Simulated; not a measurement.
# Co chain started as a dimerised line: one chain at several levels of theory

How many channels does the Co chain started as a dimerised line carry, and how sure is the answer?

Main program and level: unnamed code; DFT PBE, plane waves, PAW; relaxation of a chain's period, in the first sound run; inputs show where later runs differ.

### 1. Starting point

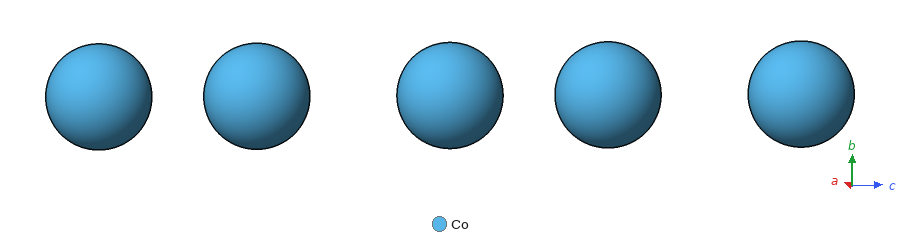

Start, viewed from the side, with the c axis across the page; cobalt blue. 1×1×2 cells are drawn. Some periodic images of atoms are drawn too.

The cell holds 2 atoms: 2 Co. Cell: a = 7.500 Å, b = 7.500 Å, c = 4.788 Å, α = 90.0°, β = 90.0°, γ = 90.0°. Vacuum lies along a and b. The structure's axis is c.

Coordinates:

```cif
data_structure
_symmetry_space_group_name_H-M 'P 1'
_symmetry_Int_Tables_number 1
_cell_length_a 7.5000
_cell_length_b 7.5000
_cell_length_c 4.7880
_cell_angle_alpha 90.000
_cell_angle_beta 90.000
_cell_angle_gamma 90.000
_cell_volume 269.32
loop_
_atom_site_label
_atom_site_type_symbol
_atom_site_fract_x
_atom_site_fract_y
_atom_site_fract_z
_atom_site_occupancy
Co1 Co 0.50000 0.50000 0.00000 1
Co2 Co 0.50000 0.50000 0.45000 1
```

### 2. The relaxed wire, level PBE, cutoff 420 eV

Band widths follow the bond lengths, so the chain is relaxed first. The atoms and the third cell vector are free; the box across stays fixed as vacuum. Moments are seeded so that a magnetic state can form if it lies lower. A Fermi-Dirac smearing is set since the result may be a metal. The pressure printed is a third of the stress's trace over the whole box, vacuum included; only the stress along the axis is relaxed.

File input.yaml:

```yaml
crystal:
  lattice:
    - [7.5, 0.0, 0.0]
    - [0.0, 7.5, 0.0]
    - [0.0, 0.0, 4.788]
  atoms:
    - { symbol: Co, position: [0.5, 0.5, 0.0], spin: 2.0 }
    - { symbol: Co, position: [0.5, 0.5, 0.45], spin: 2.0 }
magnetization:
  spin_polarized: true
kpoints:
  mp_grid: { grid: [1, 1, 17] }
scf:
  occupations: { method: fermi_dirac, width: 0.05 }
hamiltonian:
  xc: pbe
relax:
  cell: { fix: [a, b, alpha, beta, gamma] }
  max_steps: 60
```

Launch:

```sh
$ dft run input.yaml --threads 4 --pin off --max-ram 8192MiB --backend cpu --events-out ev --progress --plain --runs-dir out
```

Numbers of over 12 decimals in the logs are rounded to 6 here.

The log of the run:

```text
Engine: dft, aarch64-unknown-linux-gnu
Pseudopotentials: kind: paw
Pseudopotential: Co, paw, valence charge 17, recommended cutoff 420 eV (normal), Co.paw
Functional definition: PBE
  parameter kappa = 0.804
  parameter beta = 0.066725
  exchange = pbe_x(kappa = kappa, mu = beta*pi^2/3)
  correlation = pbe_c(beta = beta)
Crystal: 2 atoms, lattice volume = 269.325 Å³
Basis set: ecut = 420 eV, 5249 PW (Γ), exchange–correlation on 108×108×72 points (8 copies of the dense FFT grid, shifted against one another)
Bands: 23, of which v1, the nominal top of the filled ones, is band 17 counted from 1 (16 counted from 0)
Symmetry: 16 space group operations
Space group: P4/mmm (ITA 123), of the structure as read, at distance tolerance 6.5e-5 Å
Magnetic group: BNS 123.339 (UNI 999), of the structure as read, at distance tolerance 6.5e-5 Å
k-points: 9 of 17
Non-local potential: Co, projectors of the file, l = 0: 3, l = 1: 2, l = 2: 3, l = 3: 1
PAW form: soft (Blöchl's): semilocal exchange-correlation on the pseudo side does not see the compensation charge
PAW one-centre angular grid: Co, 590 points (default); XC on 64 Gauss nodes
Initial density: superposition of atomic densities (neutral atoms: chi_scale 0, normalization atom)
Starting moments: Σ|m| = 4 μB on 2 of 2 sites
Initial wavefunctions: pseudopotential atomic-orbital guess
Functional: x = pbe(κ = 0.804, μ = 0.219515), c = pbe(β = 0.066725)
SCF iter   1: F=—  HF=-10243.773578 eV  |F-HF|=—  |Δ(HF+E_count)|=         —  Δρ=3.53e-2 (↑3.53e-2 ↓8.31e-3)  dr2=3.40e0  dr2_m=8.94e-1  M=4.707 μB ∫|m|=4.747 μB  β_m=0.30  ethr=3.10e-3  ⟨swp⟩=7.3  Hψ=2061  notcnv=0
Mixer restart at iter 1: flushing history
preconditioner: auto → LDOS  [metal: Δε(μ)=0.026 eV  Ē_g=3.747 eV  σ=0.050 eV  W_gap=0.13  n_scr=38 (ndim 8)  ℏωp=9.6 eV  f_vac=0.694  D(μ)=6.41/eV (n_scr^D=38)]
spin=Collinear: LDOS preconditioning applied to the charge; magnetization (m = ρ↑ − ρ↓) channel mixes plain (no charge-response kernel on spin).
SCF iter   2: F=—  HF=-10244.603445 eV  |F-HF|=—  |Δ(HF+E_count)|=   8.30e-1  Δρ=1.92e-2 (↑1.92e-2 ↓1.05e-2)  dr2=7.53e-1  dr2_m=4.90e-1  M=4.733 μB ∫|m|=4.802 μB  β_m=0.49  ethr=3.10e-3  ⟨swp⟩=3.0  Hψ=870  notcnv=0
SCF iter   3: F=—  HF=-10245.591845 eV  |F-HF|=—  |Δ(HF+E_count)|=   9.88e-1  Δρ=4.26e-3 (↑4.26e-3 ↓2.90e-3)  dr2=2.38e-2  dr2_m=2.77e-2  M=4.705 μB ∫|m|=4.819 μB  β_m=0.56  ethr=2.22e-3  ⟨swp⟩=3.0  Hψ=801  notcnv=0
SCF iter   4: F=—  HF=-10245.745479 eV  |F-HF|=—  |Δ(HF+E_count)|=         —  Δρ=1.70e-3 (↑1.35e-3 ↓1.70e-3)  dr2=1.21e-2  dr2_m=6.91e-4  M=4.686 μB ∫|m|=4.832 μB  β_m=0.56  ethr=6.99e-5  ⟨swp⟩=3.6  Hψ=924  notcnv=0
Mixer restart at iter 4: flushing history
SCF iter   5: F=—  HF=-10245.747186 eV  |F-HF|=—  |Δ(HF+E_count)|=   1.71e-3  Δρ=7.58e-4 (↑5.43e-4 ↓7.58e-4)  dr2=6.92e-4  dr2_m=8.22e-4  M=4.649 μB ∫|m|=4.806 μB  β_m=0.56  ethr=3.56e-5  ⟨swp⟩=2.0  Hψ=709  notcnv=0
SCF iter   6: F=—  HF=-10245.750290 eV  |F-HF|=—  |Δ(HF+E_count)|=   3.10e-3  Δρ=6.59e-4 (↑6.59e-4 ↓3.42e-4)  dr2=7.28e-4  dr2_m=4.03e-4  M=4.645 μB ∫|m|=4.808 μB  β_m=0.45  ethr=2.04e-6  ⟨swp⟩=2.0  Hψ=794  notcnv=0
SCF iter   7: F=—  HF=-10245.751322 eV  |F-HF|=—  |Δ(HF+E_count)|=   1.03e-3  Δρ=4.56e-4 (↑1.50e-4 ↓4.56e-4)  dr2=2.19e-4  dr2_m=1.85e-4  M=4.623 μB ∫|m|=4.795 μB  β_m=0.61  ethr=2.04e-6  ⟨swp⟩=2.0  Hψ=674  notcnv=0
SCF iter   8: F=—  HF=-10245.751557 eV  |F-HF|=—  |Δ(HF+E_count)|=   2.36e-4  Δρ=1.16e-4 (↑1.02e-4 ↓1.16e-4)  dr2=1.04e-4  dr2_m=8.60e-7  M=4.618 μB ∫|m|=4.795 μB  β_m=0.49  ethr=6.44e-7  ⟨swp⟩=2.0  Hψ=672  notcnv=0
SCF iter   9: F=—  HF=-10245.751533 eV  |F-HF|=—  |Δ(HF+E_count)|=   2.46e-5  Δρ=3.82e-5 (↑3.82e-5 ↓3.58e-5)  dr2=6.82e-6  dr2_m=8.60e-7  M=4.619 μB ∫|m|=4.796 μB  β_m=0.58  ethr=3.07e-7  ⟨swp⟩=2.2  Hψ=589  notcnv=0
SCF iter  10: F=—  HF=-10245.751517 eV  |F-HF|=—  |Δ(HF+E_count)|=   1.61e-5  Δρ=3.74e-5 (↑5.80e-6 ↓3.74e-5)  dr2=1.17e-6  dr2_m=9.02e-7  M=4.620 μB ∫|m|=4.797 μB  β_m=0.79  ethr=2.01e-8  ⟨swp⟩=2.0  Hψ=629  notcnv=0
SCF iter  11: F=—  HF=-10245.751522 eV  |F-HF|=—  |Δ(HF+E_count)|=   5.08e-6  Δρ=3.34e-5 (↑4.19e-6 ↓3.34e-5)  dr2=4.30e-7  dr2_m=7.38e-7  M=4.621 μB ∫|m|=4.798 μB  β_m=0.89  ethr=3.45e-9  ⟨swp⟩=2.1  Hψ=752  notcnv=0
SCF iter  12: F=—  HF=-10245.751525 eV  |F-HF|=—  |Δ(HF+E_count)|=   3.18e-6  Δρ=4.08e-5 (↑4.88e-6 ↓4.08e-5)  dr2=7.48e-7  dr2_m=1.10e-6  M=4.621 μB ∫|m|=4.798 μB  β_m=0.69  ethr=1.27e-9  ⟨swp⟩=2.0  Hψ=816  notcnv=0
SCF iter  13: F=-10245.751536 eV  HF=-10245.751534 eV  |F-HF|=1.98e-6  |Δ(HF+E_count)|=   9.47e-6  Δρ=4.85e-5 (↑3.09e-6 ↓4.85e-5)  dr2=1.02e-6  dr2_m=1.51e-6  M=4.621 μB ∫|m|=4.798 μB  β_m=0.48  ethr=1.27e-9  ⟨swp⟩=2.3  Hψ=824  notcnv=0
SCF iter  14: F=-10245.751552 eV  HF=-10245.751549 eV  |F-HF|=3.25e-6  |Δ(HF+E_count)|=   1.41e-5  Δρ=5.86e-5 (↑4.96e-6 ↓5.86e-5)  dr2=1.31e-6  dr2_m=2.26e-6  M=4.621 μB ∫|m|=4.799 μB  β_m=0.63  ethr=1.27e-9  ⟨swp⟩=2.0  Hψ=749  notcnv=0
SCF iter  15: F=-10245.751590 eV  HF=-10245.751585 eV  |F-HF|=5.33e-6  |Δ(HF+E_count)|=   3.66e-5  Δρ=7.85e-5 (↑3.63e-6 ↓7.85e-5)  dr2=2.67e-6  dr2_m=3.94e-6  M=4.621 μB ∫|m|=4.798 μB  β_m=0.75  ethr=1.27e-9  ⟨swp⟩=3.3  Hψ=872  notcnv=0
SCF iter  16: F=-10245.751687 eV  HF=-10245.751678 eV  |F-HF|=8.99e-6  |Δ(HF+E_count)|=   9.26e-5  Δρ=1.06e-4 (↑4.69e-6 ↓1.06e-4)  dr2=5.87e-6  dr2_m=7.21e-6  M=4.620 μB ∫|m|=4.798 μB  β_m=1.00  ethr=1.27e-9  ⟨swp⟩=3.0  Hψ=1001  notcnv=0
SCF iter  17: F=-10245.751833 eV  HF=-10245.751805 eV  |F-HF|=2.73e-5  |Δ(HF+E_count)|=   1.28e-4  Δρ=2.45e-4 (↑1.28e-5 ↓2.45e-4)  dr2=4.97e-5  dr2_m=3.82e-5  M=4.618 μB ∫|m|=4.796 μB  β_m=1.00  ethr=1.27e-9  ⟨swp⟩=3.0  Hψ=1028  notcnv=0
SCF iter  18: F=-10245.751826 eV  HF=-10245.751770 eV  |F-HF|=5.69e-5  |Δ(HF+E_count)|=   3.57e-5  Δρ=3.99e-4 (↑1.78e-5 ↓3.99e-4)  dr2=1.35e-4  dr2_m=9.89e-5  M=4.616 μB ∫|m|=4.795 μB  β_m=0.95  ethr=1.27e-9  ⟨swp⟩=3.4  Hψ=1121  notcnv=0  recentre
SCF iter  19: F=-10245.751846 eV  HF=-10245.751826 eV  |F-HF|=2.03e-5  |Δ(HF+E_count)|=   5.66e-5  Δρ=2.22e-4 (↑1.16e-5 ↓2.22e-4)  dr2=4.12e-5  dr2_m=3.07e-5  M=4.618 μB ∫|m|=4.797 μB  β_m=0.27  ethr=1.27e-9  ⟨swp⟩=3.1  Hψ=1087  notcnv=0
SCF iter  20: F=-10245.751808 eV  HF=-10245.751779 eV  |F-HF|=2.84e-5  |Δ(HF+E_count)|=   4.67e-5  Δρ=1.88e-4 (↑1.83e-5 ↓1.88e-4)  dr2=2.62e-5  dr2_m=2.28e-5  M=4.621 μB ∫|m|=4.800 μB  β_m=0.98  ethr=1.27e-9  ⟨swp⟩=3.4  Hψ=1179  notcnv=0  recentre
[...]
relax step   4: F+E_penalty+E_count = -10245.97246471 eV  Δ(F+E_penalty+E_count) = -9.386e-4 eV  max|allowed force component| = 5.766e-3 eV/Å  Δτ_max = 0.0214 Å  P = +0.035 GPa  Ω = 242.291 Å³  energy of the carried Pulay correction = +2.614e-3 eV  fix = [a, b, alpha, beta, gamma]  reactions: a -0.141, b -0.141 GPa  (8 SCF iters, dr2 threshold 2.00e-7 eV, accepted)
[...]
relax step   5: F+E_penalty+E_count = -10245.97485216 eV  Δ(F+E_penalty+E_count) = -2.387e-3 eV  max|allowed force component| = 2.662e-3 eV/Å  Δτ_max = 0.0166 Å  P = -0.110 GPa  Ω = 244.701 Å³  energy of the carried Pulay correction = +2.370e-3 eV  fix = [a, b, alpha, beta, gamma]  reactions: a -0.141, b -0.141 GPa  (9 SCF iters, dr2 threshold 2.00e-7 eV, accepted)
[...]
relax step   6: F+E_penalty+E_count = -10245.97490781 eV  Δ(F+E_penalty+E_count) = -5.565e-5 eV  max|allowed force component| = 3.002e-3 eV/Å  Δτ_max = 0.0014 Å  P = -0.097 GPa  Ω = 244.472 Å³  energy of the carried Pulay correction = +2.393e-3 eV  fix = [a, b, alpha, beta, gamma]  reactions: a -0.141, b -0.141 GPa  (11 SCF iters, accepted)
[...]
relax step   7: F+E_penalty+E_count = -10245.97491051 eV  Δ(F+E_penalty+E_count) = -2.705e-6 eV  max|allowed force component| = 2.194e-3 eV/Å  Δτ_max = 0.0001 Å  P = -0.096 GPa  Ω = 244.455 Å³  energy of the carried Pulay correction = +2.394e-3 eV  fix = [a, b, alpha, beta, gamma]  reactions: a -0.141, b -0.141 GPa  (8 SCF iters, accepted)
Basis set: ecut = 420 eV, 4823 PW (Γ), exchange–correlation on 108×108×60 points (8 copies of the dense FFT grid, shifted against one another)
Initial wavefunctions: pseudopotential atomic-orbital guess (no wavefunctions were taken with the density)
iter 1 solved again at ethr=2.74e-7 eV; its pass at ethr=3.10e-3 eV (dr2=9.30e-5 eV) is discarded
SCF iter   1: F=—  HF=-10245.972832 eV  |F-HF|=—  |Δ(HF+E_count)|=         —  Δρ=9.81e-5 (↑7.10e-5 ↓9.81e-5)  dr2=1.05e-5  dr2_m=1.50e-6  M=4.459 μB ∫|m|=4.553 μB  β_m=0.65  ethr=2.74e-7  ⟨swp⟩=3.0  Hψ=3082  notcnv=0
preconditioner: auto → Resta (q_TF=auto, 1.964 Å⁻¹)  ε∞=6.9  [insulator: Δε(μ)=0.130 eV  Ē_g=4.147 eV  σ=0.050 eV  W_gap=0.56  n_scr=38 (ndim 8)  ℏωp=10.1 eV  f_vac=0.721  D(μ)=4.00/eV (n_scr^D=22)  ε∞_Penn≈6.9  vacuum switching on, ρ_ref=1.2e-3 e/Å³]
spin=Collinear: Resta preconditioning applied to the charge; magnetization (m = ρ↑ − ρ↓) channel mixes plain (no charge-response kernel on spin).
SCF iter   2: F=—  HF=-10245.972645 eV  |F-HF|=—  |Δ(HF+E_count)|=   1.87e-4  Δρ=3.62e-5 (↑2.48e-5 ↓3.62e-5)  dr2=2.13e-6  dr2_m=1.06e-7  M=4.459 μB ∫|m|=4.553 μB  β_m=0.63  ethr=3.09e-8  ⟨swp⟩=2.6  Hψ=721  notcnv=0
SCF iter   3: F=—  HF=-10245.972646 eV  |F-HF|=—  |Δ(HF+E_count)|=   5.15e-7  Δρ=2.29e-5 (↑1.56e-5 ↓2.29e-5)  dr2=1.73e-6  dr2_m=3.42e-8  M=4.459 μB ∫|m|=4.552 μB  β_m=0.51  ethr=6.27e-9  ⟨swp⟩=2.0  Hψ=574  notcnv=0
SCF iter   4: F=—  HF=-10245.972646 eV  |F-HF|=—  |Δ(HF+E_count)|=   4.78e-7  Δρ=1.17e-5 (↑2.92e-6 ↓1.17e-5)  dr2=1.74e-7  dr2_m=6.37e-8  M=4.459 μB ∫|m|=4.552 μB  β_m=0.76  ethr=5.09e-9  ⟨swp⟩=2.1  Hψ=571  notcnv=0
SCF iter   5: F=—  HF=-10245.972648 eV  |F-HF|=—  |Δ(HF+E_count)|=   1.25e-6  Δρ=4.11e-6 (↑4.11e-6 ↓3.56e-6)  dr2=1.29e-8  dr2_m=2.72e-8  M=4.458 μB ∫|m|=4.552 μB  β_m=0.88  ethr=5.11e-10  ⟨swp⟩=2.0  Hψ=728  notcnv=0
SCF iter   6: F=—  HF=-10245.972648 eV  |F-HF|=—  |Δ(HF+E_count)|=   4.39e-8  Δρ=1.99e-6 (↑6.97e-7 ↓1.99e-6)  dr2=4.99e-9  dr2_m=3.77e-9  M=4.458 μB ∫|m|=4.552 μB  β_m=0.91  ethr=3.80e-11  ⟨swp⟩=2.0  Hψ=720  notcnv=0
SCF iter   7: F=—  HF=-10245.972648 eV  |F-HF|=—  |Δ(HF+E_count)|=   1.85e-8  Δρ=3.74e-7 (↑2.34e-7 ↓3.74e-7)  dr2=6.63e-10  dr2_m=1.55e-11  M=4.458 μB ∫|m|=4.552 μB  β_m=0.95  ethr=1.47e-11  ⟨swp⟩=2.6  Hψ=716  notcnv=0
SCF iter   8: F=—  HF=-10245.972648 eV  |F-HF|=—  |Δ(HF+E_count)|=  6.06e-10  Δρ=4.90e-8 (↑4.90e-8 ↓4.21e-8)  dr2=4.51e-11  dr2_m=1.21e-12  M=4.458 μB ∫|m|=4.552 μB  β_m=0.98  ethr=1.95e-12  ⟨swp⟩=2.0  Hψ=575  notcnv=0
SCF iter   9: F=—  HF=-10245.972648 eV  |F-HF|=—  |Δ(HF+E_count)|=  7.09e-11  Δρ=3.58e-8 (↑3.58e-8 ↓2.41e-8)  dr2=6.43e-12  dr2_m=2.71e-13  M=4.458 μB ∫|m|=4.552 μB  β_m=0.99  ethr=1.00e-12  ⟨swp⟩=2.0  Hψ=434  notcnv=0
SCF iter  10: F=-10245.972648 eV  HF=-10245.972648 eV  |F-HF|=1.46e-11  |Δ(HF+E_count)|=  1.09e-11  Δρ=5.58e-8 (↑1.45e-8 ↓5.58e-8)  dr2=8.62e-12  dr2_m=1.06e-12  M=4.458 μB ∫|m|=4.552 μB  ethr=1.00e-12  ⟨swp⟩=4.0  Hψ=1660  notcnv=0
SCF 8 converged in 10 iterations: F = -10245.972648 eV  dr2 = 8.62e-12
relax step   8: F+E_penalty+E_count = -10245.97264762 eV  Δ(F+E_penalty+E_count) = +2.263e-3 eV  max|allowed force component| = 1.765e-3 eV/Å  Δτ_max = 0.0000 Å  P = -0.096 GPa  Ω = 244.455 Å³  fix = [a, b, alpha, beta, gamma]  reactions: a -0.141, b -0.141 GPa  stress off target by 6.27e-3 GPa on what of the cell is left free  SCF on the basis re-selected at this cell (its energy is not comparable with the rows above)  (10 SCF iters)
basis re-selected at this cell: Δ(F+E_penalty+E_count) = +2.263e-3 eV, ΔP = -0.001 GPa vs the last step (what re-selecting the basis moved, of the pressure what is left beyond the Pulay correction that the steps carried, after the strain that the cell walked since its last selection, with what the two solves' SCF thresholds leave and, on support functions, any second-order correction that the steps lacked; it is no measure of the basis error at this ecutwfc). The dense FFT grid was sized anew with the basis: this SCF ran on 54×54×30 points, the steps before it on 54×54×36, so part of this shift can come from that change (see relax.cell in the input reference). [rest of the remark cut]
SCF converged after 10 iterations
Magnetization: 4.4582 μB (19.2291 up, 14.7709 down)
Absolute magnetization: 4.5522 μB (∫|ρ↑−ρ↓|, with the PAW one-centre terms)
Spin contamination: 0.0313 ħ² per cell (⟨S²⟩ above its minimum at these occupations)
Per-site moments (μB) at R_I (Å): [(2.041995, 0.864845), (2.041995, 0.864845)]
Free energy (F): -10245.972648 eV
Harris-Foulkes:  -10245.972648 eV  (|F-HF|=1.46e-11)
Internal energy: -10245.936887 eV  (E = F + TS)
E sigma→0 (E₀):  -10245.954767 eV
Entropy (-TS):   -0.035761 eV (-17.880 meV/atom)
Fermi energy:    -2.470572 eV
--- Per-component energies (eV) ---
  E_band       = -1192.708697
  E_kinetic    = 902.313748
  E_local      = -14395.552235  (includes V_loc(G=0)·N_el)
  E_nonlocal   = 928.024314
  E_hartree    = 6387.745493
  E_xc         = -309.059867
  E_vxc        = -397.912567  (∫ρ·V_xc dr)
  E_paw        = -3045.668964  (= ΣΔE_a)
  E_vpaw       = -1005.072680  (= ΣTr[D̂ρ^β])
  E_aug_tail   = 0.000159  (compensation charges beyond the density's cutoff)
  E_ewald      = -713.739536
  E_smearing   = -0.035761  (= −TS)
  E_closure    = -0.000000  (closes the sum)
  Σ components = -10245.972648   (vs F -10245.972648, Δ=0.00e0)
--- Forces (eV/Å), atoms counted from 1 ---
  atom   1  Co    -0.00000000    -0.00000000     0.00176503
  atom   2  Co    -0.00000000    -0.00000000    -0.00176503
  max |Σ_I F_I| component: 2.22e-27 eV/Å
--- Stress (GPa, compression-positive) ---
       -0.141003      -0.000000      -0.000000
       -0.000000      -0.141003      -0.000000
       -0.000000      -0.000000      -0.006275
  P = ⅓ Tr σ = -0.0961 GPa (-0.961 kbar)
--- Relaxed structure (7 steps of the walk, 7 accepted, 1 SCFs on fresh bases) ---
  F+E_penalty+E_count = -10245.97264762 eV   max|allowed force component| = 1.765e-3 eV/Å   (the final SCF, on the basis selected at the relaxed cell)
  cell:  # Å, volume = 244.4552 Å³
    - [7.5, 0.0, 0.0]
    - [0.0, 7.5, 0.0]
    - [0.0, 0.0, 4.345870]
  atoms:
    - { symbol: Co, position: [0.5, 0.5, -0.016217] }
    - { symbol: Co, position: [0.5, 0.5, 0.466217] }
```

The job ended after 16 s (4 threads of Arm Neoverse V2, shared host; peak memory 0.58 GiB; 62 s of CPU time).

Relaxation path:

```tsv
step	energy less that of the first step (eV)	largest force component (eV/Å)	pressure (GPa)	volume (Å³)
1	0.0000	0.6448	-0.98	269.32
2	-0.1226	0.1974	-0.72	260.22
3	-0.2196	0.0397	-0.25	246.80
4	-0.2206	0.0058	0.04	242.29
5	-0.2230	0.0027	-0.11	244.70
6	-0.2230	0.0030	-0.10	244.47
7	-0.2230	0.0022	-0.10	244.46
8*	-0.2207	0.0018	-0.10	244.46
```

Relaxation steps marked * repeat the geometry before them on a plane-wave basis chosen anew for their cell, so energy and pressure can jump there.

The run keeps the 16 symmetry operations that it works with, so distortions that break them were not tested.

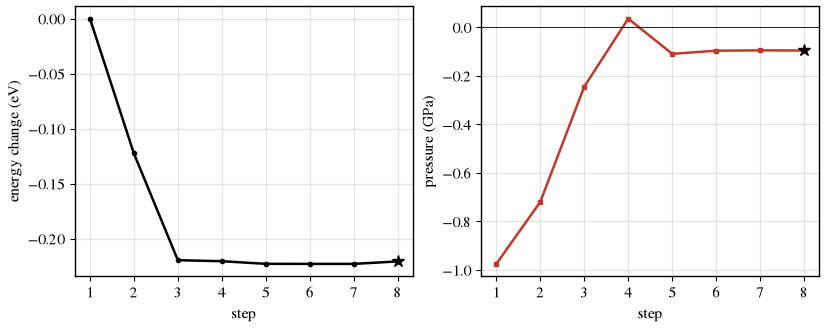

Energy and pressure along the relaxation. Stars mark steps on a basis chosen anew.

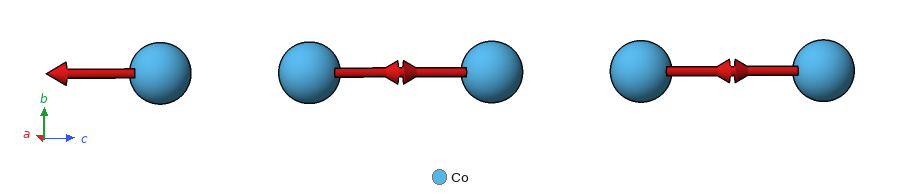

Displacements in the relaxation, exaggerated, measured against the changing cell; the longest in the cell stands for 0.07 Å. 1×1×2 cells are drawn. Some periodic images of atoms are drawn too.

```tsv
cell as run	before	after	change
c (Å)	4.788	4.346	-9.2 %
```

The atoms that moved most (Å, along periodic axes as changes of fractional coordinates times the final cell, across vacuum about the mean position):

```tsv
atom	dx	dy	dz	length
Co1	0.000	0.000	-0.070	0.070
Co2	0.000	0.000	0.070	0.070
```

Final coordinates:

```
Co
1.0
     7.50000    0.00000    0.00000
     0.00000    7.50000    0.00000
     0.00000    0.00000    4.34587
Co
2
Direct
  0.50000 0.50000 0.98378
  0.50000 0.50000 0.46622
```

Numbers from this step:

```
energy at zero smearing    : -10245.9548 eV
total moment               : 4.458 μB
absolute moment            : 4.552 μB
cell length along the wire : 4.346 Å
```

Site moment by atom:

```tsv
atom	site moment (μB)
Co1	2.04
Co2	2.04
```

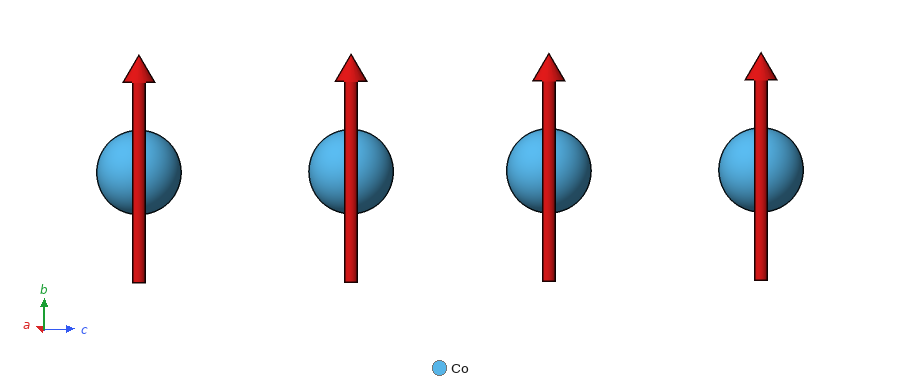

Site moment as arrows, the longest 2.04 μB. Up and down stand for the sign. Arrows give size and sign along the axis of quantisation, drawn up and down the page. 1×1×2 cells are drawn.

The cell's length comes to 4.346 Å with an absolute moment of 4.55 μB a cell.

(Continued in part 2 of 4.)

[Logs are printed without paths, hosts, clocks, repeated set-up lines and the standing remarks that a program may print on its own settings, such as how far it seeks lower states.]

[Hosts, paths, dates, database ids (printed as entryN), source tags and the programs' standing remarks are cut or masked in the printed files.]
